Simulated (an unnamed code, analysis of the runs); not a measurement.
# Conductance against twist: 4,4'-biphenylene with nitrile ends, rings twisted by 0 degrees, between Cu (111) faces with adatoms, and onwards

Wanted: G at twists from flat to perpendicular.

Calculated with the unnamed code; DFT PBE, plane waves, PAW; transmission of a junction between electrodes.

**1. Set-up**

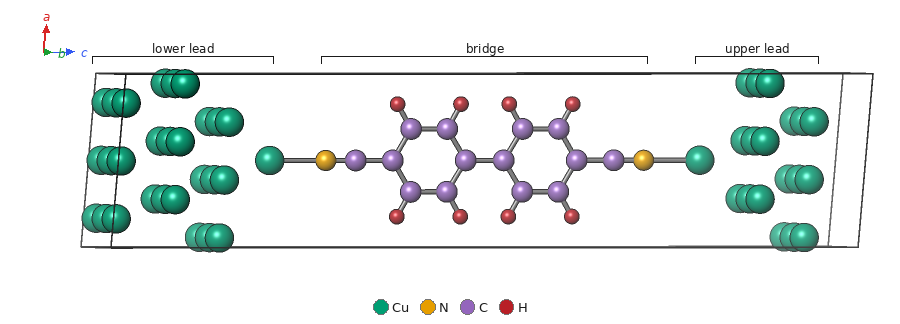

The cell as given, from the side, with the c axis across the page (copper teal, nitrogen orange, carbon purple, hydrogen red).

The cell holds 71 atoms: 47 Cu, 2 N, 14 C and 8 H. Its edges and angles: a = 7.700 Å, b = 7.700 Å, c = 28.937 Å, α = 90.0°, β = 90.0°, γ = 60.0°. Electrodes: Cu (111) 3x3 face with an adatom; the apex atoms were set 16.656 Å apart; the free molecule is N#Cc1ccc(-c2ccc(C#N)cc2)cc1. Regions: lower lead, 28 atoms (28 Cu); bridge, 24 atoms (2 N, 14 C and 8 H); upper lead, 19 atoms (19 Cu). The structure is stacked along c, and the current runs across the ab planes.

**2. Transmission, twist 0 degree**

The cell is now read as a scatterer between two semi-infinite leads, named by two sites one period apart. The scattering states in its self-consistent potential are matched to the leads' states at each energy. A mesh across the current samples the surface zone of the faces.

input.yaml

```yaml
crystal:
  lattice:
    - [7.7003928471, 0.0, 0.0]
    - [3.8501964236, 6.6687358247, 0.0]
    - [0.0, 0.0, 28.937456064]
  atoms:
    - { symbol: Cu, position: [0.833333333, 0.833333333, 0.0] }
    - { symbol: Cu, position: [0.833333333, 0.166666667, 0.0] }
    - { symbol: Cu, position: [0.833333333, 0.5, 0.0] }
    - { symbol: Cu, position: [0.166666667, 0.833333333, 0.0] }
    - { symbol: Cu, position: [0.166666667, 0.166666667, 0.0] }
    - { symbol: Cu, position: [0.166666667, 0.5, 0.0] }
    - { symbol: Cu, position: [0.5, 0.833333333, 0.0] }
    - { symbol: Cu, position: [0.5, 0.166666667, 0.0] }
    - { symbol: Cu, position: [0.5, 0.5, 0.0] }
    - { symbol: Cu, position: [0.944444444, 0.944444444, 0.072424524] }
    - { symbol: Cu, position: [0.944444444, 0.277777778, 0.072424524] }
    - { symbol: Cu, position: [0.944444444, 0.611111111, 0.072424524] }
    - { symbol: Cu, position: [0.277777778, 0.944444444, 0.072424524] }
    - { symbol: Cu, position: [0.277777778, 0.277777778, 0.072424524] }
    - { symbol: Cu, position: [0.277777778, 0.611111111, 0.072424524] }
    - { symbol: Cu, position: [0.611111111, 0.944444444, 0.072424524] }
    - { symbol: Cu, position: [0.611111111, 0.277777778, 0.072424524] }
    - { symbol: Cu, position: [0.611111111, 0.611111111, 0.072424524] }
    - { symbol: Cu, position: [0.055555556, 0.055555556, 0.144849048] }
    - { symbol: Cu, position: [0.055555556, 0.388888889, 0.144849048] }
    - { symbol: Cu, position: [0.055555556, 0.722222222, 0.144849048] }
    - { symbol: Cu, position: [0.388888889, 0.055555556, 0.144849048] }
    - { symbol: Cu, position: [0.388888889, 0.388888889, 0.144849048] }
    - { symbol: Cu, position: [0.388888889, 0.722222222, 0.144849048] }
    - { symbol: Cu, position: [0.722222222, 0.055555556, 0.144849048] }
    - { symbol: Cu, position: [0.722222222, 0.388888889, 0.144849048] }
    - { symbol: Cu, position: [0.722222222, 0.722222222, 0.144849048] }
    - { symbol: Cu, position: [0.5, 0.5, 0.212203855] }
    - { symbol: "N", position: [0.500001835, 0.499999942, 0.28726574] }
    - { symbol: C, position: [0.500002816, 0.499999911, 0.327372153] }
    - { symbol: C, position: [0.500003682, 0.499999978, 0.37691141] }
    - { symbol: C, position: [0.319253953, 0.582321888, 0.401206401] }
    - { symbol: C, position: [0.319621971, 0.582074357, 0.449563912] }
    - { symbol: C, position: [0.500004806, 0.499999403, 0.474564643] }
    - { symbol: C, position: [0.680387174, 0.41792518, 0.44956373] }
    - { symbol: C, position: [0.680754069, 0.417678141, 0.401206201] }
    - { symbol: C, position: [0.500004839, 0.499998337, 0.525435374] }
    - { symbol: C, position: [0.319617179, 0.582154992, 0.55043608] }
    - { symbol: C, position: [0.319258635, 0.582238, 0.598793595] }
    - { symbol: C, position: [0.5000036, 0.499998364, 0.623088607] }
    - { symbol: C, position: [0.680749274, 0.417758421, 0.598793825] }
    - { symbol: C, position: [0.680392027, 0.417841251, 0.550436295] }
    - { symbol: C, position: [0.500002709, 0.499998797, 0.672627855] }
    - { symbol: "N", position: [0.500001766, 0.499999216, 0.71273426] }
    - { symbol: H, position: [0.176982985, 0.647528609, 0.382830289] }
    - { symbol: H, position: [0.176736799, 0.648646565, 0.467737487] }
    - { symbol: H, position: [0.823272736, 0.351352612, 0.467737167] }
    - { symbol: H, position: [0.823024572, 0.352471417, 0.382829898] }
    - { symbol: H, position: [0.176913911, 0.645589701, 0.53226247] }
    - { symbol: H, position: [0.177040257, 0.646537939, 0.617169691] }
    - { symbol: H, position: [0.82296712, 0.353458805, 0.617170151] }
    - { symbol: H, position: [0.823095749, 0.354406467, 0.532262884] }
    - { symbol: Cu, position: [0.5, 0.5, 0.787796145] }
    - { symbol: Cu, position: [0.277777778, 0.277777778, 0.855150952] }
    - { symbol: Cu, position: [0.277777778, 0.611111111, 0.855150952] }
    - { symbol: Cu, position: [0.277777778, 0.944444444, 0.855150952] }
    - { symbol: Cu, position: [0.611111111, 0.277777778, 0.855150952] }
    - { symbol: Cu, position: [0.611111111, 0.611111111, 0.855150952] }
    - { symbol: Cu, position: [0.611111111, 0.944444444, 0.855150952] }
    - { symbol: Cu, position: [0.944444444, 0.277777778, 0.855150952] }
    - { symbol: Cu, position: [0.944444444, 0.611111111, 0.855150952] }
    - { symbol: Cu, position: [0.944444444, 0.944444444, 0.855150952] }
    - { symbol: Cu, position: [0.388888889, 0.388888889, 0.927575476] }
    - { symbol: Cu, position: [0.388888889, 0.722222222, 0.927575476] }
    - { symbol: Cu, position: [0.388888889, 0.055555556, 0.927575476] }
    - { symbol: Cu, position: [0.722222222, 0.388888889, 0.927575476] }
    - { symbol: Cu, position: [0.722222222, 0.722222222, 0.927575476] }
    - { symbol: Cu, position: [0.722222222, 0.055555556, 0.927575476] }
    - { symbol: Cu, position: [0.055555556, 0.388888889, 0.927575476] }
    - { symbol: Cu, position: [0.055555556, 0.722222222, 0.927575476] }
    - { symbol: Cu, position: [0.055555556, 0.055555556, 0.927575476] }
kpoints:
  mp_grid: { grid: [4, 4, 1] }
scf:
  occupations: { method: fermi_dirac, width: 0.1 }
hamiltonian:
  xc: pbe
output:
  transmission: { leads: [[62, 8]], e_range: [-0.7, 0.7], de: 0.035, kmesh: [4, 4] }
  dos: { projected: true, e_range: [-5, 4] }
  write_potential: true
  write_density: true
  volumetric_format: npy
```

Run with:

```sh
$ dft run input.yaml --threads 16 --pin off --max-ram 61440MiB --backend cuda --events-out ev --progress --plain --runs-dir out --max-vram 78GiB
```

Numbers of over 12 decimals in the logs are rounded to 6 here.

Output:

```text
Engine: dft, aarch64-unknown-linux-gnu
Pseudopotentials: kind: paw
Pseudopotential: Cu, paw, valence charge 19, recommended cutoff 420 eV (normal), Cu.paw
Pseudopotential: N, paw, valence charge 5, recommended cutoff 420 eV (normal), N.paw
Pseudopotential: C, paw, valence charge 4, recommended cutoff 420 eV (normal), C.paw
Pseudopotential: H, paw, valence charge 1, recommended cutoff 420 eV (normal), H.paw
Functional definition: PBE
  parameter kappa = 0.804
  parameter beta = 0.066725
  exchange = pbe_x(kappa = kappa, mu = beta*pi^2/3)
  correlation = pbe_c(beta = beta)
[...]
Crystal: 71 atoms, lattice volume = 1485.993 Å³
Basis set: ecut = 420 eV, 28927 PW (Γ)
Bands: 581, of which v1, the nominal top of the filled ones, is band 484 counted from 1 (483 counted from 0)
Symmetry: 1 space group operations
Space group: P1 (ITA 1), of the structure as read, at distance tolerance 1.1e-4 Å
k-points: 10 of 16 (time reversal used)
Non-local potential: Cu, projectors of the file, l = 0: 3, l = 1: 2, l = 2: 3, l = 3: 1
Non-local potential: N, projectors of the file, l = 0: 2, l = 1: 2, l = 2: 1
Non-local potential: C, projectors of the file, l = 0: 2, l = 1: 2, l = 2: 1
Non-local potential: H, projectors of the file, l = 0: 2, l = 1: 1
PAW form: soft (Blöchl's): semilocal exchange-correlation on the pseudo side does not see the compensation charge
PAW one-centre angular grid: Cu, 590 points (default); XC on 64 Gauss nodes
PAW one-centre angular grid: N, 110 points (default); XC on 64 Gauss nodes
PAW one-centre angular grid: C, 110 points (default); XC on 64 Gauss nodes
PAW one-centre angular grid: H, 110 points (default); XC on 64 Gauss nodes
Initial density: superposition of atomic densities (neutral atoms: chi_scale 0, normalization atom), corrected by the library's trained network
Initial wavefunctions: pseudopotential atomic-orbital guess
[...]
Functional: x = pbe(κ = 0.804, μ = 0.219515), c = pbe(β = 0.066725)
SCF iter   1: F=—  HF=-315780.978274 eV  |F-HF|=—  |Δ(HF+E_count)|=         —  Δρ=3.25e-3  dr2=3.41e0  ethr=1.77e-3  ⟨swp⟩=6.1  Hψ=22438  notcnv=0  defer=424
preconditioner: auto → LDOS  [metal: Δε(μ)=0.144 eV  Ē_g=8.599 eV  σ=0.100 eV  W_gap=0.34  n_scr=400 (ndim 8)  ℏωp=23.4 eV  f_vac=0.478  D(μ)=16.19/eV (n_scr^D=66)  β→1.0]
SCF iter   2: F=—  HF=-315804.697531 eV  |F-HF|=—  |Δ(HF+E_count)|=    2.37e1  Δρ=4.71e-2  dr2=1.06e3  ethr=3.52e-4  ⟨swp⟩=3.0  Hψ=11403  notcnv=0  defer=671  recentre
SCF iter   3: F=—  HF=-315780.914797 eV  |F-HF|=—  |Δ(HF+E_count)|=    2.38e1  Δρ=2.67e-3  dr2=3.06e0  ethr=3.52e-4  ⟨swp⟩=3.0  Hψ=10130  notcnv=0  defer=543
SCF iter   4: F=—  HF=-315780.741069 eV  |F-HF|=—  |Δ(HF+E_count)|=   1.74e-1  Δρ=2.25e-3  dr2=2.57e0  ethr=3.17e-4  ⟨swp⟩=1.1  Hψ=6691  notcnv=0  defer=572
SCF iter   5: F=—  HF=-315780.544554 eV  |F-HF|=—  |Δ(HF+E_count)|=   1.97e-1  Δρ=1.98e-3  dr2=1.97e0  ethr=2.66e-4  ⟨swp⟩=1.3  Hψ=6695  notcnv=0  defer=612
SCF iter   6: F=—  HF=-315780.317562 eV  |F-HF|=—  |Δ(HF+E_count)|=   2.27e-1  Δρ=1.43e-3  dr2=1.08e0  ethr=2.04e-4  ⟨swp⟩=2.2  Hψ=8570  notcnv=0  defer=617
[...]
SCF iter  16: F=—  HF=-315780.231340 eV  |F-HF|=—  |Δ(HF+E_count)|=   6.65e-7  Δρ=5.17e-6  dr2=1.78e-6  ethr=2.60e-9  ⟨swp⟩=1.0  Hψ=5162  notcnv=0  defer=614
SCF iter  17: F=—  HF=-315780.231340 eV  |F-HF|=—  |Δ(HF+E_count)|=   5.15e-8  Δρ=2.71e-6  dr2=1.66e-7  ethr=1.84e-10  ⟨swp⟩=2.0  Hψ=7842  notcnv=0  defer=614
SCF iter  18: F=-315780.231340 eV  HF=-315780.231340 eV  |F-HF|=4.25e-8  |Δ(HF+E_count)|=   1.53e-8  Δρ=1.68e-6  dr2=5.05e-8  ethr=1.03e-11  ⟨swp⟩=12.0  Hψ=20553  notcnv=0
SCF 1 converged in 18 iterations: F = -315780.231340 eV  dr2 = 5.05e-8
  greatest PAW one-centre occupation: 1.000 electrons in one spin orbital (limit 2), on the Cu atom at site 27 (counted from 0), in its partial waves of l = 0
transmission: 47 of 370 steps passed
transmission: 74 of 370 steps passed
[...]
transmission: 353 of 370 steps passed
[...]
SCF converged after 18 iterations
[...]
--- Transmission ---
  basis      : 451 plane waves across, 37 finite elements along
  points     : 10, standing for a mesh of 4 x 4
  on the GPU : 10 of these points
  filling    : by the input's occupations and mesh, since the crystals that have channels conduct as metals do. If one of these is a semiconductor, that mesh has misplaced its level
  energies   : 41 from -0.700000 to 0.700000 eV about the Fermi level, 0.035000 eV apart; the leads are filled to 0.000000 eV, and channels, transmission and decay are at 0.000000 eV
  crystal 0  : Cu9, at the sites [62, 8], period 2.0958 Å, over 10.48 Å; its Hamiltonian steps by up to 45.2 meV: too much for a lead, lay more layers or, if its atoms are ordered, name the step of that order
    offset         : up to 0.0000 Å between an atom of the period and one for which it stands
    filled         : 37.1 meV under the level at which it is neutral
    channels       : 7.062500e0 a spin
    conductance    : 1.1022e15 S/m² at 300 K; may be off by some 0.0 % by where its bands' edges are placed, 18.2 % from the k-mesh, 0.2 % from the distance to neutral
  junction   : crystal 0 to crystal 0, 0.35 to 27.19 Å
    transmission   : 7.971689e-3 a spin
    conductance    : 2.7280e12 S/m² at 300 K (2.9517e12 on every other point, 2.6741e12 on every other energy)
    error estimate : 2.0 % from the energy spacing and 48.5 % from band edges of the leads and from resonances (wavevectors taken as independent; lower de), 17.4 % from the k-mesh, 255.3 % from the steps of its leads' Hamiltonians or their offsets (lay more layers), 147.9 % from the distance to neutral
    resistance     : 3.6566e-1 Ω µm² beyond half of each lead's own
```

Run time: 2.2 min. Hardware: 1 × NVIDIA GB200 with 16 threads of Arm Neoverse V2, shared host; peak memory 8.2 GiB; 15 min of CPU time.

This run has no spin polarisation although its electron count is odd.

Numbers from this step:

| Property | Result |
| --- | --- |
| energy at zero smearing | -315779.8959 eV |
| transmission at the Fermi level | 0.007972 |
| step of the lead's Hamiltonian | 45.2 meV |
| conductance | 0.01808 G₀ |
| conductance of the bulk lead, a 3×3 cell, mean over the mesh | 7.305 G₀ |
| channels of the bulk lead, one spin, mean over the mesh | 7.062 |

Transmission, one spin against energy, zero at the Fermi level:

```tsv
energy (eV)	transmission, one spin
-0.700	1.7e-4
-0.630	1.9e-4
-0.525	2.4e-4
-0.455	3.1e-4
-0.385	4.2e-4
-0.280	6.4e-4
-0.210	0.00111
-0.140	0.00192
-0.035	0.00562
0.000	0.00797
0.035	0.0155
0.140	0.583
0.210	0.0840
0.280	0.0182
0.385	0.00731
0.455	0.00540
0.525	0.00483
0.630	0.00413
0.700	0.00430
```

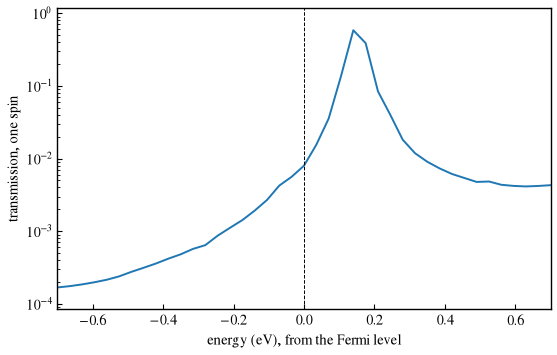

Transmission, one spin against energy.

Table of open channels of the lead, one spin by energy, zero at the Fermi level:

```tsv
energy (eV)	open channels of the lead, one spin
-0.700	5.81
-0.595	5.81
-0.490	6.56
-0.385	6.56
-0.315	6.56
-0.210	7.69
-0.105	7.69
0.000	7.06
0.105	7.31
0.210	7.31
0.315	7.31
0.385	7.31
0.490	7.31
0.595	7.31
0.700	7.31
```

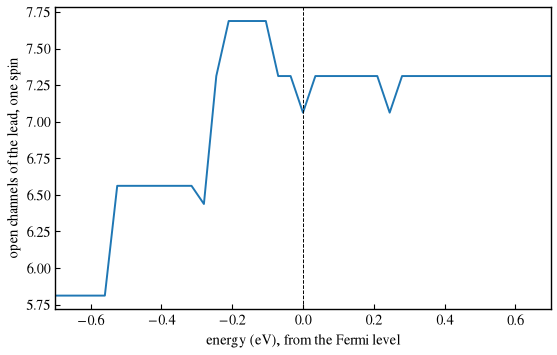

Open channels of the lead, one spin, plotted against energy.

The planar mean of the electrostatic potential energy, less the Fermi level oscillates, so the rows of the table below give means over windows of 2 Å about each position, cut where the curve ends. Its maxima inside the range that stand out by 2 % of the span (Å: eV): 1.2: -0.155, 3.2: 0.138, 7.4: 4.01, 10.3: 2.33, 12.3: 1.91, 14.5: 2.17, 16.5: 1.70, 18.8: 2.42, 20.1: 2.83, 21.4: 3.98, 25.9: -0.167, 27.9: 0.157. Its minima: 2.0: -17.1, 4.2: -17.0, 9.5: 1.53, 11.4: -0.878, 13.2: -0.879, 15.6: -0.912, 17.7: -0.885, 19.4: 1.54, 20.5: 2.33, 24.7: -17.0, 26.8: -17.1.

The planar mean of the electrostatic potential energy, less the Fermi level by z; means over each step:

```tsv
z (Å)	planar mean of the electrostatic potential energy, less the Fermi level (eV)
0	-8.86
2	-8.92
4	-8.76
6	2.14
8	3.16
10	1.70
12	0.208
14	0.644
16	0.254
18	0.540
20	2.31
22	3.14
24	-5.50
26	-8.21
28	-7.20
```

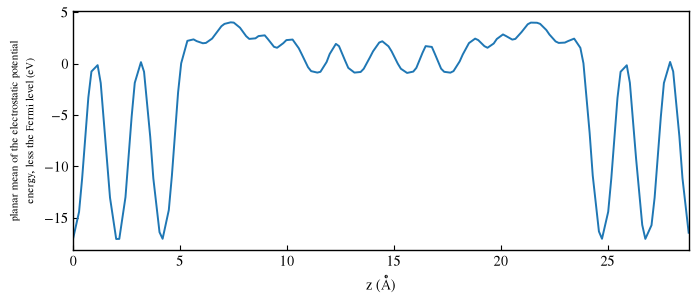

Planar mean of the electrostatic potential energy, less the Fermi level, plotted against z.

By hand: the program gives 2.7280 × 10^12 S/m² over the cell's cross-section of 51.35 Å² = 5.135 × 10^-19 m², so one cell conducts 1.401 × 10^-6 S. Divided by G0 = 2e²/h = 7.748 × 10^-5 S this is 0.0181 G0, a resistance of 714 kΩ.

The conductance is 0.0181 G₀; the transmission at the nearest energy alone would give 0.00797 G₀, so T(E) varies within the thermal window. The value hangs on where a semilocal functional puts the molecule's levels, which is known only roughly. The lead's Hamiltonian steps by 45.2 meV, which the program calls too much for a lead. The largest term of the program's error estimate is 255 %, from the steps of its leads' Hamiltonians or their offsets.

**3. Landauer integrals**

This step: Landauer integrals over the computed T(E), interpolated linearly between its energies (analysis of the runs above).

Conductance and thermopower are moments of T(E) over the thermal window; sliding the window along E stands for a gate that leaves T(E) rigid.

Numbers from this step:

```
conductance at 300 K, interpolated from T(E) : 0.01897 G₀
thermopower at 300 K                         : -216.4 μV/K
Lorenz number over L0                        : 1.640
```

T(E) held rigid; rough near sharp steps of T(E). Conductance at 300 K against shift of the leads' level:

```tsv
shift of the leads' level (eV)	conductance at 300 K (G₀)
-0.200	0.00131
-0.150	0.00206
-0.100	0.00359
-0.050	0.00712
0.000	0.0190
0.050	0.0654
0.100	0.200
0.150	0.318
0.200	0.21
0.250	0.0771
0.300	0.0264
0.350	0.0120
```

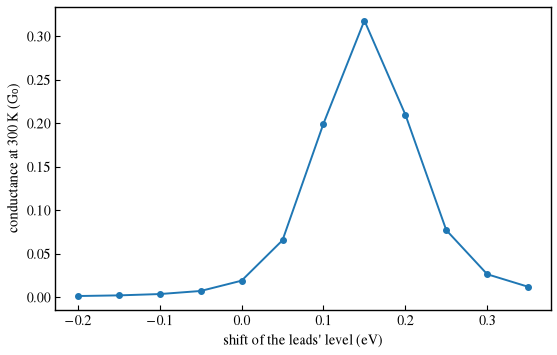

Conductance at 300 K, plotted against shift of the leads' level.

T(E) held rigid; rough near sharp steps of T(E). Thermopower at 300 K against shift of the leads' level:

```tsv
shift of the leads' level (eV)	thermopower at 300 K (μV/K)
-0.200	-65.0
-0.150	-84.9
-0.100	-115
-0.050	-168
0.000	-216
0.050	-188
0.100	-102
0.150	-2.13
0.200	92.3
0.250	163
0.300	174
0.350	120
```

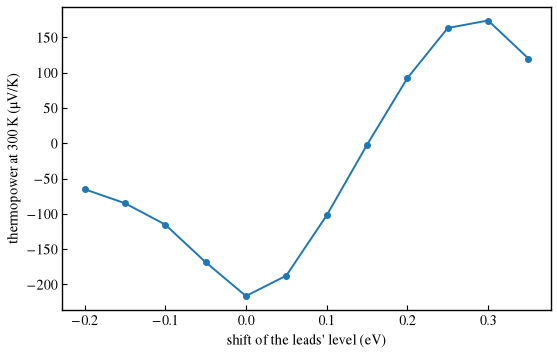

Thermopower at 300 K against shift of the leads' level.

The two levels move by half the bias each and T(E) is held rigid. Table of current from the zero-bias T(E) by bias:

```tsv
bias (V)	current from the zero-bias T(E) (μA)
0.000	0
0.100	0.190
0.200	0.691
0.300	1.76
0.400	2.85
0.500	3.38
0.600	3.56
0.700	3.63
0.800	3.67
```

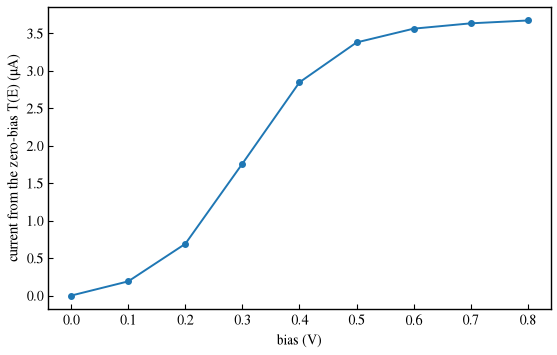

Current from the zero-bias T(E) against bias.

By hand, Mott's formula: S = −(π²k²T/3e) d ln T/dE, and π²k²T/3e = 7.33 μV/K × eV at 300 K. The computed T is 0.00425 at -0.070 eV and 0.0355 at +0.070 eV, so d ln T/dE ≈ 15.2 per eV and S ≈ -111 μV/K, against -216 from the integrals. The two differ since ln T is not straight over the thermal window.

The thermopower is -216 μV/K. The Lorenz ratio is 1.64, where the Wiedemann-Franz law gives 1. These values rest on a semilocal level alignment and on the mesh across the current. Moving the level by up to 0.1 eV either way gives -216 to -102 μV/K.

(Continued in part 2 of 3.)

[Logs are printed without paths, hosts, clocks, repeated set-up lines and the standing remarks that a program may print on its own settings, such as how far it seeks lower states.]

[Hosts, paths, dates, database ids (printed as entryN), source tags and the programs' standing remarks are cut or masked in the printed files.]
